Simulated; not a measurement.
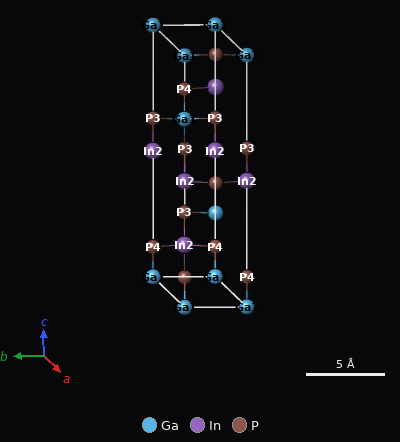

Fig. 1: The structure (ball-and-stick view of the cell 3 times as large as that of the calculation, set on its symmetry axes, seen at an oblique angle; atoms are numbered from 1 in the order of the input). Near neighbours in the crystal (not all of them lie inside the picture): Ga has 4 P at 2.35 to 2.43 Å; In has 4 P at 2.50 to 2.55 Å; P has 3 Ga at 2.43 Å and 1 In at 2.55 Å; P has 1 Ga at 2.35 Å and 3 In at 2.50 Å.

Run report: InGaP₂, band-structure calculation

System: InGaP₂ (4 atoms in the cell).
Method: DFT, PBE, plane waves, PAW, no spin polarisation.

The structure was built on a prototype by a generator; it need not be a known phase. The geometry comes from this level: r2SCAN. Figures and captions count atoms from 1; the log counts them from 0 in places.

**The input**
```yaml
crystal:
  lattice:
    - [2.0074138167, 1.1589809075, 6.5849266155]
    - [-2.0074138167, 1.1589809075, 6.5849266155]
    - [0.0, -2.3179618149, 6.5849266155]
  atoms:
    - { symbol: Ga, position: [0.9997784342, -0.0002215658, -0.0002215658] }
    - { symbol: In, position: [0.4994195306, 0.4994195306, 0.4994195306] }
    - { symbol: P, position: [0.3701245331, 0.3701245331, 0.3701245331] }
    - { symbol: P, position: [0.8806775022, 0.8806775022, 0.8806775022] }
kpoints:
  mp_grid: { grid: [8, 8, 8] }
  band_path:
    path:
      - [[0.0, 0.0, 0.0], [-0.5, -0.5, -0.5], [-0.5, -0.1873185387041, -0.8126814612959]]
      - [[-0.1873185387041, 0.1873185387041, -0.5], [3.329318215272e-16, 2.622528286057e-16, -0.5], [0.0, 0.0, 0.0], [2.41146893812e-16, 0.3436592693521, -0.3436592693521]]
      - [[-0.3436592693521, 2.754193230668e-16, -0.6563407306479], [-0.5, 1.481079583012e-16, -0.5], [0.0, 0.0, 0.0]]
    npoints: 10
hamiltonian:
  xc: pbe
scf:
  occupations: { method: fermi_dirac, width: 0.02 }
  n_extra_bands: 5
output:
  forces: true
  stress: true
  eigenvalues: true
```

Launched with:
```bash
dft run input.yaml --threads 2 --pin off --max-ram 2211MiB --backend cpu --events-out ev --progress --plain --runs-dir out
```

**What the program printed**
```
basis.fft_grid_basis auto: the FFT boxes are laid along the combinations [[1, 0, -1], [0, 1, -1], [0, 0, 1]] of the cell's own vectors, 4.015, 4.015 and 6.981 Å long. The dense box has 27×27×48 points. Along the cell's own vectors, as sized, it would have 48×48×48, 3.16 times as many. Of the 6 symmetry operations that the crystal satisfies within crystal.symmetry.tolerance (time reversal apart; of a slab, those that keep its plane) the dense box along the cell's own vectors carries 6, and the one as laid loses 4 of those. basis.fft_grid_basis: typed keeps the cell's own vectors: state it where this run's energies or levels are differenced outside the engine with another run's, or held beside a run that keeps those vectors.
scf.n_extra_bands = 5 over 18 filled bands (N_el = 36.0): the run solves 23 bands
Engine: dft, aarch64-unknown-linux-gnu
Pseudopotentials: kind: paw
Pseudopotential: Ga, paw, valence charge 13, recommended cutoff 420 eV (normal), Ga.paw
Pseudopotential: In, paw, valence charge 13, recommended cutoff 420 eV (normal), In.paw
Pseudopotential: P, paw, valence charge 5, recommended cutoff 420 eV (normal), P.paw
Functional definition: PBE
  parameter kappa = 0.804
  parameter beta = 0.06672455060314922
  exchange = pbe_x(kappa = kappa, mu = beta*pi^2/3)
  correlation = pbe_c(beta = beta)
Crystal: 4 atoms, lattice volume = 91.921 Å³
Basis set: ecut = 420 eV, 1781 PW (Γ), FFT grids on a1−a3, a2−a3, a3, exchange–correlation on 54×54×96 points (8 copies of the dense FFT grid, shifted against one another)
Bands: 23, of which v1, the nominal top of the filled ones, is band 18 counted from 1 (17 counted from 0)
Symmetry: 6 space group operations
Space group: R3m (ITA 160), of the structure as read, at distance tolerance 4.5e-5 Å
k-points: 65 of 512 (time reversal used)
Non-local potential: Ga, projectors of the file, l = 0: 2, l = 1: 2, l = 2: 3, l = 3: 1
Non-local potential: In, projectors of the file, l = 0: 2, l = 1: 2, l = 2: 2, l = 3: 2
Non-local potential: P, projectors of the file, l = 0: 2, l = 1: 2, l = 2: 2
PAW form: soft (Blöchl's): semilocal exchange-correlation on the pseudo side does not see the compensation charge
PAW one-centre angular grid: Ga, 590 points (default); XC on 64 Gauss nodes
PAW one-centre angular grid: In, 590 points (default); XC on 64 Gauss nodes
PAW one-centre angular grid: P, 110 points (default); XC on 64 Gauss nodes
Initial density: superposition of atomic densities (neutral atoms: chi_scale 0, normalization atom), corrected by the library's trained network
Initial wavefunctions: pseudopotential atomic-orbital guess
Functional: x = pbe(κ = 0.804, μ = 0.2195149727645171), c = pbe(β = 0.06672455060314922)
SCF iter   1: F=—  HF=-10893.409435 eV  |F-HF|=—  |Δ(HF+E_count)|=         —  Δρ=1.74e-3  dr2=6.51e-3  ethr=1.77e-3  ⟨swp⟩=7.4  Hψ=8120  notcnv=0
preconditioner: auto → Resta (q_TF=auto, 2.334 Å⁻¹)  ε∞=3.8  [insulator: Δε(μ)=0.711 eV  Ē_g=13.913 eV  σ=0.020 eV  W_gap=1.00  n_scr=22 (ndim 8)  ℏωp=23.2 eV  f_vac=0.017  D(μ)=0.00/eV (n_scr^D=0)  ε∞_Penn≈3.8]
SCF iter   2: F=—  HF=-10893.404540 eV  |F-HF|=—  |Δ(HF+E_count)|=   4.89e-3  Δρ=1.01e-3  dr2=1.26e-3  ethr=1.81e-5  ⟨swp⟩=2.6  Hψ=3504  notcnv=0  defer=64
SCF iter   3: F=—  HF=-10893.404327 eV  |F-HF|=—  |Δ(HF+E_count)|=   2.13e-4  Δρ=4.17e-4  dr2=2.87e-4  ethr=3.51e-6  ⟨swp⟩=2.0  Hψ=2716  notcnv=0  defer=64
SCF iter   4: F=—  HF=-10893.404359 eV  |F-HF|=—  |Δ(HF+E_count)|=   3.25e-5  Δρ=1.83e-4  dr2=4.59e-5  ethr=7.98e-7  ⟨swp⟩=2.0  Hψ=2590  notcnv=0  defer=64
SCF iter   5: F=—  HF=-10893.404386 eV  |F-HF|=—  |Δ(HF+E_count)|=   2.67e-5  Δρ=7.82e-5  dr2=8.06e-6  ethr=1.27e-7  ⟨swp⟩=3.0  Hψ=2690  notcnv=0  defer=64
SCF iter   6: F=—  HF=-10893.404396 eV  |F-HF|=—  |Δ(HF+E_count)|=   1.07e-5  Δρ=2.32e-5  dr2=7.37e-7  ethr=2.24e-8  ⟨swp⟩=2.0  Hψ=2648  notcnv=0  defer=64
SCF iter   7: F=-10893.404398 eV  HF=-10893.404398 eV  |F-HF|=2.31e-8  |Δ(HF+E_count)|=   1.18e-6  Δρ=6.81e-6  dr2=5.97e-8  ethr=2.78e-10  ⟨swp⟩=8.1  Hψ=8106  notcnv=0
SCF 1 converged in 7 iterations: F = -10893.404398 eV  dr2 = 5.97e-8
  greatest PAW one-centre occupation: 0.994 electrons in one spin orbital (limit 2), on the Ga atom at site 0 (counted from 0), in its partial waves of l = 2
```

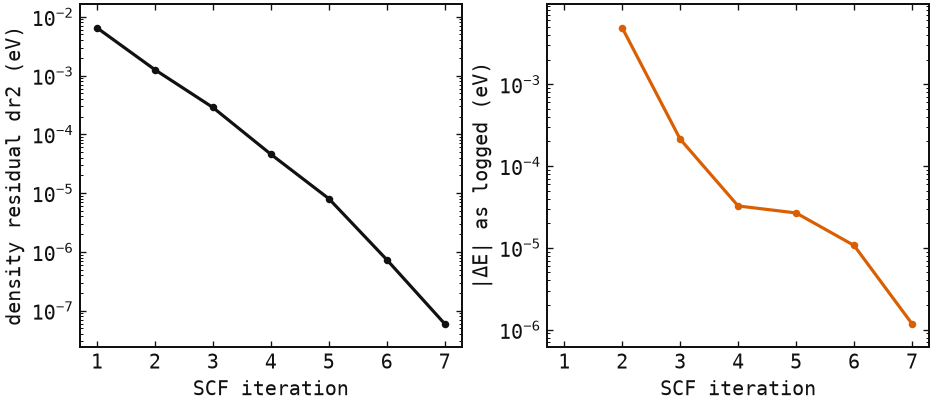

Fig. 2: Convergence of the self-consistent field: density residual dr2 and size of the energy change against the SCF iteration. The residual falls at every step.

```
NSCF: frozen V_eff on 73 k-points
SCF converged after 7 iterations
Free energy (F): -10893.404398 eV
Harris-Foulkes:  -10893.404398 eV  (|F-HF|=2.31e-8)
Internal energy: -10893.404398 eV  (E = F + TS)
E sigma→0 (E₀):  -10893.404398 eV
Fermi energy:    7.346099 eV
--- Per-component energies (eV) ---
  E_band       = -114.909861
  E_kinetic    = 499.154055
  E_local      = -3630.586377  (includes V_loc(G=0)·N_el)
  E_nonlocal   = 860.505458
  E_hartree    = 1583.264672
  E_xc         = -406.911397
  E_vxc        = -278.288040  (∫ρ·V_xc dr)
  E_paw        = -7284.050553  (= ΣΔE_a)
  E_vpaw       = -732.229171  (= ΣTr[D̂ρ^β])
  E_aug_tail   = -0.000080  (compensation charges beyond the density's cutoff)
  E_ewald      = -2514.780177
  E_smearing   = -0.000000  (= −TS)
  E_closure    = -0.000000  (closes the sum)
  Σ components = -10893.404398   (vs F -10893.404398, Δ=0.00e0)
--- Forces (eV/Å), atoms counted from 1 ---
  atom   1  Ga     0.00000000     0.00000000     0.05013060
  atom   2  In    -0.00000000    -0.00000000    -0.03458387
  atom   3  P      0.00000000     0.00000000     0.00280030
  atom   4  P      0.00000000    -0.00000000    -0.01832060
  max |Σ_I F_I| component: 2.64e-5 eV/Å
--- Stress (GPa, compression-positive) ---
        1.969535       0.000000       0.000000
        0.000000       1.969535       0.000000
        0.000000       0.000000       2.050898
  P = ⅓ Tr σ = 1.9967 GPa (19.967 kbar)
--- Band table (eV; the first three rows and the last of 65) ---
  k-point 0: bands = ["-7.7531", "-7.6885", "-7.6885", "-7.6248", "-7.6248", "-7.2807", "-7.2171", "-7.2171", "-7.0665", "-7.0665", "-5.0081", "-3.1343", "0.7469", "5.7787", "5.7787", "6.7836", "6.9961", "6.9961", "7.6792", "8.6985", "10.7903", "10.7903", "10.8607"]
  k-point 1: bands = ["-7.7516", "-7.6939", "-7.6844", "-7.6267", "-7.6242", "-7.2867", "-7.2191", "-7.2062", "-7.0730", "-7.0652", "-4.8365", "-3.0216", "0.8505", "4.7137", "5.5872", "5.6951", "6.5825", "6.6656", "8.7275", "9.4781", "10.5774", "11.2600", "11.2758"]
  k-point 2: bands = ["-7.7503", "-7.7048", "-7.6750", "-7.6309", "-7.6222", "-7.3189", "-7.2047", "-7.1827", "-7.0865", "-7.0590", "-4.3485", "-2.7378", "1.0238", "3.3968", "4.0185", "5.2044", "5.8762", "6.0412", "9.2422", "10.0248", "10.4648", "11.9861", "12.2708"]
  k-point 64: bands = ["-7.7505", "-7.6876", "-7.6876", "-7.6241", "-7.6241", "-7.2881", "-7.2185", "-7.2185", "-7.0670", "-7.0670", "-4.4485", "-4.1190", "3.0470", "3.3753", "5.9915", "5.9915", "6.6131", "6.6131", "8.2093", "9.4286", "11.2690", "11.2690", "11.8268"]
```

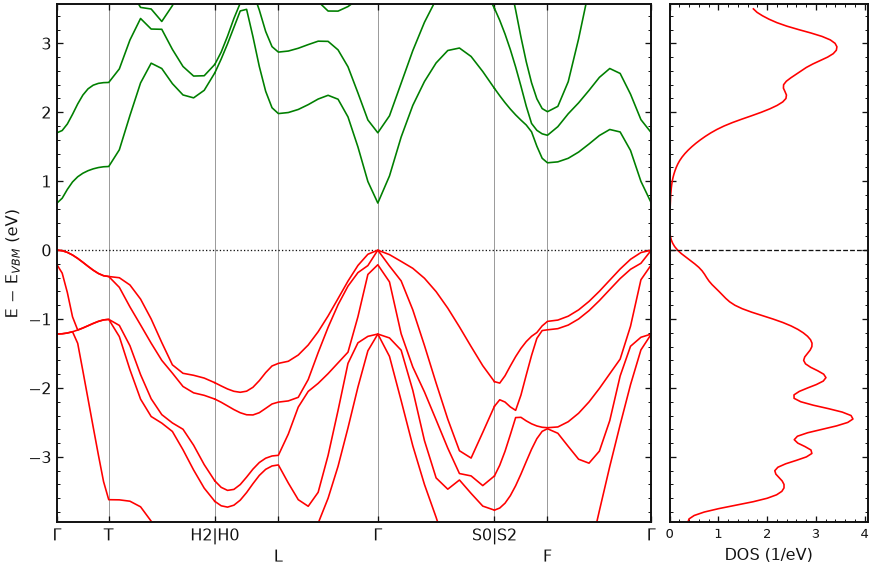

Fig. 3: Band structure along Γ–T–H2|H0–L–Γ–S0|S2–F–Γ and density of states (the curve is built from the levels of the k mesh with Gaussians 0.3 eV wide, which also blur the band edges), with energies from the valence-band top. There is a gap of 0.68 eV on this path, direct, at Γ.

**Summary**

| quantity | value |
| --- | --- |
| outcome | converged |
| space group (tolerance 0.01 Å) | R3m (160) |
| electrons treated | 36 |
| free energy | −10893.4044 eV |
| Fermi energy | 7.346 eV |
| band gap | 0.68 eV |
| pressure | 2.00 GPa |
| largest force (length of the vector) | 0.050 eV/Å |
| hardware | 2 threads of Arm Neoverse N1, 54 GiB of memory available, shared host |
| wall time | 23 s (CPU time 43 s) |
| peak memory | 0.41 GiB |
